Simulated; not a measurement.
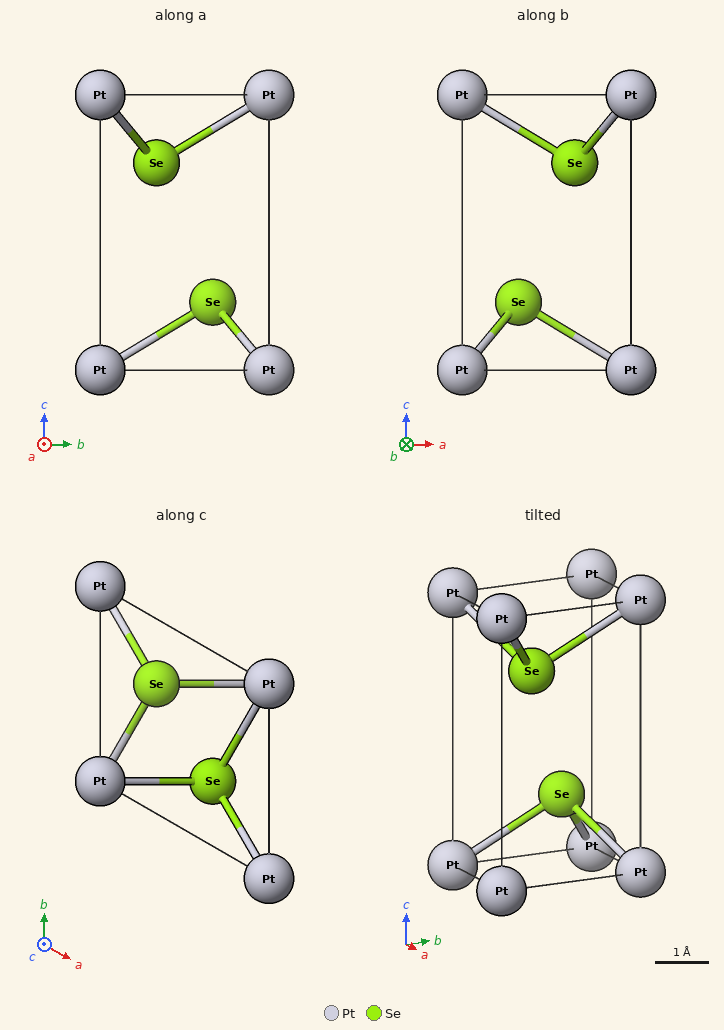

A ball-and-stick rendering, viewed along the a axis, along the b axis, along the c axis and slightly off an axis. One conventional unit cell is outlined, and atoms on its boundary appear in each equivalent place.

Lattice parameters: a = 3.730 Å, b = 3.730 Å, c = 5.266 Å, α = 90.00°, β = 90.00°, γ = 120.00°.

Transcribe the picture into a table of Wyckoff sites, with free fractional coordinates to two decimals.

Answer. Space group P-3m1 (No. 164).
```
atom  site       x       y     z
  Pt    1a    0.00    0.00  0.00
  Se    2d  0.3333  0.6667  0.25
```

It goes back to a structure type filled with these elements by a generator (whether the compound takes this form wasn't checked). Earlier steps of the study may have refined or changed the cell and positions. It went into a calculation with the program.

The r2SCAN+rVV10 single point behind this (3 atoms in its input) took 5.3 s (wall time) on 2 threads of AMD EPYC 9R45 (Zen 5), with a peak memory of 0.71 GiB. The host was shared with other jobs. The program was a development build.
